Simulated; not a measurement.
Si64Ni: several calculations on one system

## 1. Relaxation

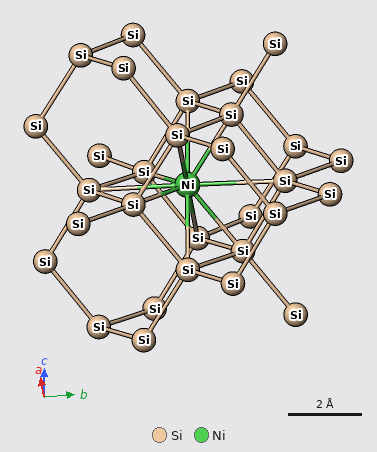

This is the input geometry for a relaxation of a defect cell of composition Si64Ni (cell charge +2). The picture is a ball-and-stick view of the atoms within 5.0 Å of the atom that moves most (axes of the cell of the calculation (origin shifted)), seen from a free direction.

The calculation used DFT, PBEsol, PAW, plane waves.

Set-up: plane-wave cutoff 420 eV; k-point mesh 1 × 1 × 1; mesh shifted by (0.25, 0.25, 0.25); collinear spin; atoms relaxed in a fixed cell; force threshold 0.03 eV/Å; at most 80 steps.

```xyz
65
Lattice="10.8656 0.0000 0.0000 0.0000 10.8656 0.0000 0.0000 0.0000 10.8656" Properties=species:S:1:pos:R:3 pbc="T T T"
Si    0.0068    0.0159    0.0150
Si   10.8519    0.0011    5.4275
Si    0.0118    5.4326    0.0001
Si    0.0120    5.3872    5.4506
Si    5.4609    0.0300    0.0078
Si    5.4282    0.0253    5.3991
Si    5.4374    5.4618    0.0045
Si    5.4257    5.4196    5.4422
Si    1.3373    1.3390    1.3524
Si    1.3841    1.3622    6.8217
Si    1.3651    6.7698    1.3901
Si    1.3617    6.7654    6.7993
Si    6.7905    1.3362    1.3597
Si    6.7614    1.4041    6.7854
Si    6.8208    6.7709    1.3303
Si    6.8128    6.7663    6.7881
Si    2.7106    2.7227    0.0117
Si    2.6891    2.7327    5.4197
Si    2.7306    8.1756   10.8415
Si    2.7140    8.1630    5.4287
Si    8.1591    2.7085   10.8610
Si    8.1553    2.7271    5.4470
Si    8.1476    8.1672    0.0304
Si    8.1521    8.1219    5.4456
Si    4.0773    4.0777    1.3579
Si    4.0564    4.0766    6.7893
Si    4.0577    9.4901    1.3850
Si    4.0867    9.5075    6.8187
Si    9.4969    4.0891    1.3818
Si    9.4779    4.1019    6.7896
Si    9.5366    9.5366    1.3505
Si    9.5082    9.4983    6.8010
Si    2.7298    0.0081    2.6945
Si    2.7197    0.0290    8.1249
Si    2.6954    5.4550    2.7097
Si    2.7026    5.4262    8.1524
Si    8.1475   10.8479    2.7177
Si    8.1169    0.0224    8.1550
Si    8.1541    5.4588    2.6821
Si    8.1347    5.4102    8.1495
Si    4.0945    1.3571    4.0759
Si    4.0979    1.3663    9.4985
Si    4.0613    6.7588    4.0584
Si    4.0367    6.7741    9.5210
Si    9.5190    1.3373    4.0592
Si    9.4421    1.3871    9.4926
Si    9.5439    6.7926    4.0870
Si    9.4797    6.7752    9.5198
Si    0.0207    2.7401    2.6534
Si   10.8452    2.7581    8.1741
Si   10.8499    8.1397    2.7054
Si    0.0021    8.1307    8.1548
Si    5.4376    2.7162    2.7154
Si    5.4399    2.7071    8.1569
Si    5.4178    8.1360    2.7139
Si    5.4373    8.1300    8.1213
Si    1.3149    4.0615    4.0497
Si    1.3558    4.0942    9.5231
Si    1.3461    9.5339    4.0786
Si    1.3253    9.5003    9.5178
Si    6.7595    4.0679    4.0514
Si    6.8049    4.0804    9.5364
Si    6.8028    9.4626    4.0964
Si    6.8235    9.4822    9.5021
Ni    4.1251    4.0688    4.0614
```

Question: Where does the relaxation end?

Answer: Over 10 geometry steps the energy falls by 0.739 eV per cell of the calculation. Largest force component: 0.81 eV/Å at the start, 0.016 eV/Å at the end. The atom that moves furthest is Ni65 (1.03 Å along [1 −1 1]). By element the largest moves are Ni 1.03 Å, Si 0.10 Å. The lattice vectors keep their values. Some distances before and after: Si35–Ni65 2.407 → 3.409 Å, Si25–Ni65 2.704 → 3.486 Å, Si43–Ni65 2.691 → 3.471 Å, Si57–Ni65 2.810 → 3.486 Å. Near contacts open, among them: Si35–Ni65 (2.41 → 3.41 Å). Among the angles between lasting bonds that change: Si8–Ni65–Si41 125.7° → 175.0°, Si18–Ni65–Si61 127.1° → 175.0°, Si13–Si53–Ni65 179.5° → 149.2°. The program noted that the starting moments weren't kept.

After the run, drawn alike:

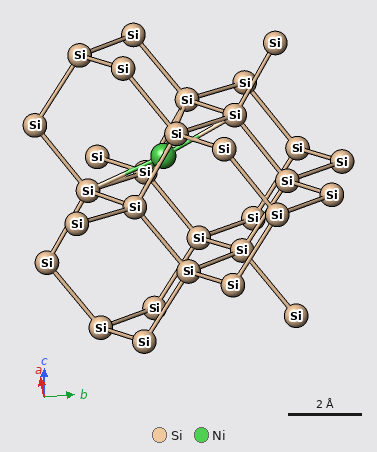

Limits of the set-up: the cell is charged, on a uniform background, and energies carry no finite-size correction.

## 2. Relaxation

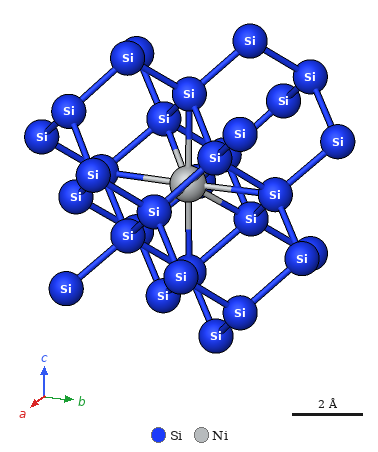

This is the input geometry for a relaxation of a defect cell of composition Si64Ni. A ball-and-stick model of the atoms within 5.8 Å of the atom that moves most (axes of the cell of the calculation (origin shifted)), seen from a free direction.

All numbers below come from an electronic-structure code, DFT, PBEsol, PAW, plane waves.

Settings: plane-wave cutoff 420 eV; k-point mesh 1 × 1 × 1; mesh shifted by (0.25, 0.25, 0.25); collinear spin; atoms relaxed in a fixed cell; force threshold 0.03 eV/Å; at most 80 steps.

```
CELL_PARAMETERS angstrom
10.86558 0.00000 0.00000
0.00000 10.86558 0.00000
0.00000 0.00000 10.86558
ATOMIC_POSITIONS crystal
Si 0.00063 0.00147 0.00138
Si 0.99874 0.00010 0.49951
Si 0.00109 0.49998 0.00001
Si 0.00110 0.49581 0.50164
Si 0.50259 0.00276 0.00072
Si 0.49957 0.00233 0.49690
Si 0.50043 0.50267 0.00041
Si 0.49934 0.49879 0.50087
Si 0.12308 0.12323 0.12446
Si 0.12739 0.12537 0.62783
Si 0.12564 0.62305 0.12793
Si 0.12532 0.62264 0.62577
Si 0.62495 0.12297 0.12513
Si 0.62227 0.12923 0.62448
Si 0.62775 0.62315 0.12243
Si 0.62701 0.62273 0.62473
Si 0.24947 0.25058 0.00108
Si 0.24749 0.25150 0.49880
Si 0.25130 0.75243 0.99778
Si 0.24978 0.75127 0.49963
Si 0.75091 0.24927 0.99958
Si 0.75056 0.25099 0.50131
Si 0.74985 0.75166 0.00280
Si 0.75026 0.74749 0.50118
Si 0.37525 0.37529 0.12497
Si 0.37332 0.37518 0.62485
Si 0.37344 0.87341 0.12747
Si 0.37611 0.87501 0.62755
Si 0.87404 0.37634 0.12718
Si 0.87229 0.37751 0.62488
Si 0.87769 0.87769 0.12429
Si 0.87507 0.87417 0.62592
Si 0.25124 0.00075 0.24799
Si 0.25031 0.00267 0.74777
Si 0.24807 0.50204 0.24938
Si 0.24873 0.49939 0.75029
Si 0.74984 0.99837 0.25012
Si 0.74703 0.00206 0.75054
Si 0.75045 0.50239 0.24684
Si 0.74867 0.49792 0.75003
Si 0.37683 0.12490 0.37512
Si 0.37714 0.12575 0.87418
Si 0.37378 0.62204 0.37351
Si 0.37151 0.62344 0.87625
Si 0.87607 0.12308 0.37358
Si 0.86899 0.12766 0.87364
Si 0.87836 0.62515 0.37614
Si 0.87245 0.62355 0.87615
Si 0.00191 0.25218 0.24420
Si 0.99812 0.25384 0.75230
Si 0.99856 0.74912 0.24899
Si 0.00019 0.74830 0.75052
Si 0.50044 0.24998 0.24991
Si 0.50066 0.24915 0.75071
Si 0.49862 0.74879 0.24977
Si 0.50042 0.74824 0.74743
Si 0.12101 0.37380 0.37271
Si 0.12478 0.37681 0.87644
Si 0.12389 0.87744 0.37537
Si 0.12197 0.87435 0.87596
Si 0.62210 0.37439 0.37287
Si 0.62628 0.37554 0.87767
Si 0.62609 0.87088 0.37701
Si 0.62799 0.87268 0.87451
Ni 0.37965 0.37447 0.37378
```

Where does the relaxation end?

Answer. The largest move is that of Ni65, 0.65 Å along [1 1 −1]. Largest moves by element: Ni 0.65 Å, Si 0.10 Å. The lattice vectors keep their values. Near-neighbour distances that change, for instance: Si18–Ni65 2.386 → 3.000 Å, Si41–Ni65 2.712 → 3.198 Å, Si26–Ni65 2.729 → 3.186 Å, Si57–Ni65 2.810 → 3.198 Å. Bond angles that change, for instance: Si35–Ni65–Si61 126.3° → 156.7°, Si8–Ni65–Si25 126.9° → 156.6°, Si13–Si53–Ni65 179.5° → 160.6°. After 10 geometry steps the energy has fallen by 0.611 eV per cell of the calculation. The largest force component goes from 0.88 to 0.0016 eV/Å. The program noted that the starting moments weren't kept.

History of the run:

```csv
step,"E − E(0), meV/atom","largest force component, eV/Å"
0,0.00,0.8840
1,-7.57,0.2900
2,-8.13,0.1701
3,-8.29,0.0483
4,-8.38,0.0844
5,-8.72,0.1990
6,-8.86,0.2353
7,-9.35,0.0923
8,-9.38,0.0476
9,-9.38,0.0411
10,-9.39,0.0016
```

After the run, drawn alike:

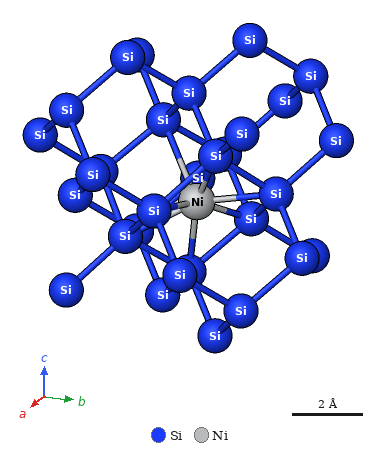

## 3. Defect

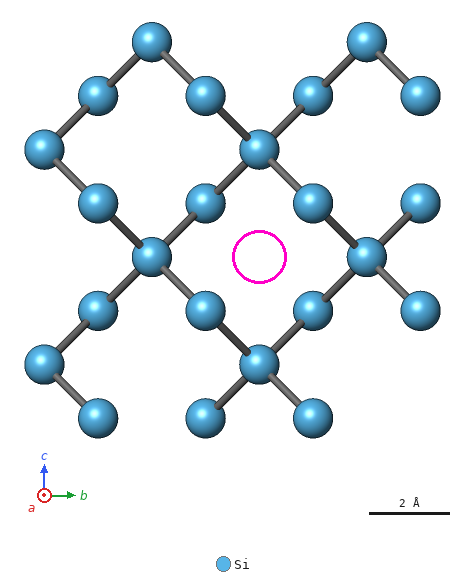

Perfect Si. A ball-and-stick model of the atoms within 6.0 Å of one point, in a slice 4.2 Å thick across the line of sight, seen along the a axis.

Level of theory: DFT, PBEsol, PAW, plane waves. (plane-wave cutoff 420 eV; k-point mesh 1 × 1 × 1; mesh shifted by (0.25, 0.25, 0.25); collinear spin) Fermi-Dirac smearing of 0.01 eV. A uniform background neutralises the charged cell. The axes drawn are those of the host's conventional cell.

An extra nickel atom is put between the host's atoms (an interstitial) at the ringed place, in charge state +1. The supercell has 64 sites, and the atoms are relaxed at the host's cell.

Question: Predict the relaxed surroundings of the defect.

Answer: The Ni atom starts at a place that has, in the undisturbed host, about 10 Si at 2.35 to 2.72 Å around it and ends with 6 Si at 2.29 to 2.35 Å. Of the host's atoms, a silicon atom moves furthest from its site, by 0.09 Å. The Ni atom itself moves about 0.88 Å from where it was put, the exact value depending on how a shift of the host is counted. The cell's net moment is 0.98 μB.

The relaxed defect, seen from the same direction:

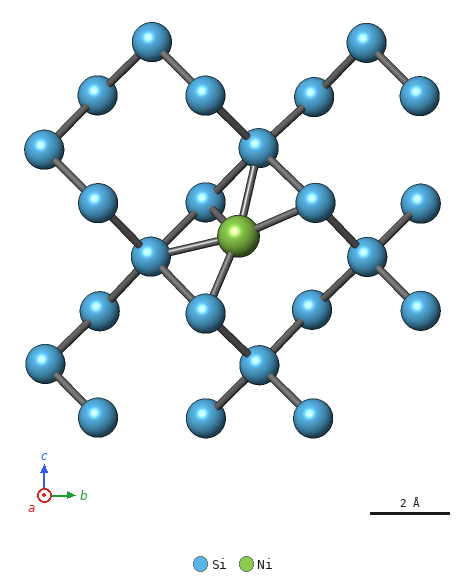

Limits of the set-up: the cell is charged, on a uniform background, and energies carry no finite-size correction.

## 4. Defect

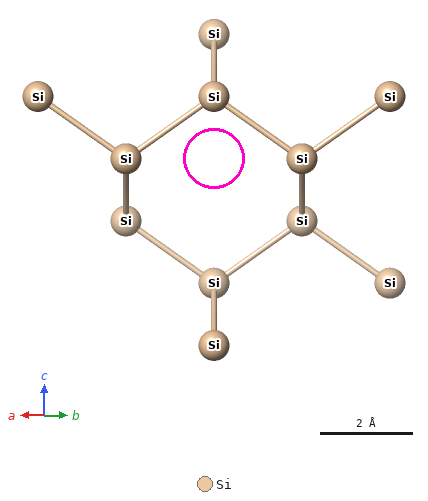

Perfect Si. Style: ball-and-stick. Shown: the atoms within 4.6 Å of one point, in a slice 5.0 Å thick across the line of sight, along [110].

Theory: DFT, PBEsol, PAW, plane waves. Settings: plane-wave cutoff 420 eV; k-point mesh 1 × 1 × 1; mesh shifted by (0.25, 0.25, 0.25); collinear spin. Fermi-Dirac smearing of 0.01 eV. The axes drawn are those of the host's conventional cell.

An extra nickel atom is put between the host's atoms (an interstitial) at the ringed place, in charge state 0. The supercell has 64 sites, and the atoms are relaxed at the host's cell.

Question: How do the neighbours respond?

Answer: The Ni atom starts at a place that has, in the undisturbed host, about 10 Si at 2.35 to 2.72 Å around it and ends with 6 Si at 2.29 to 2.40 Å. Of the host's atoms, a silicon atom moves furthest from its site, by 0.09 Å. The Ni atom itself moves about 0.66 Å from where it was put, the exact value depending on how a shift of the host is counted. The cell ends without a net magnetic moment.

The relaxed defect, seen from the same direction:

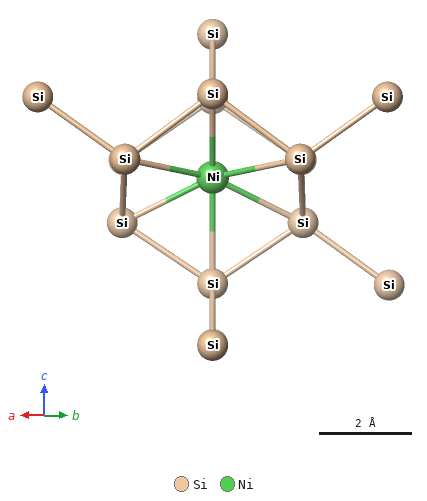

Timing: 3 timed runs behind this (inputs of 65 atoms) took 9.8 to 13 s of wall time each, on one NVIDIA GB200 GPU, with 8 threads of Arm Neoverse V2. Launch command: `dft run in.yaml --threads 8 --pin off --max-ram 118750MiB --runs-dir r --events-out ev --progress --plain --backend cuda --devices 0, --max-vram 170GiB`. The machines were shared, and the program was a development build.
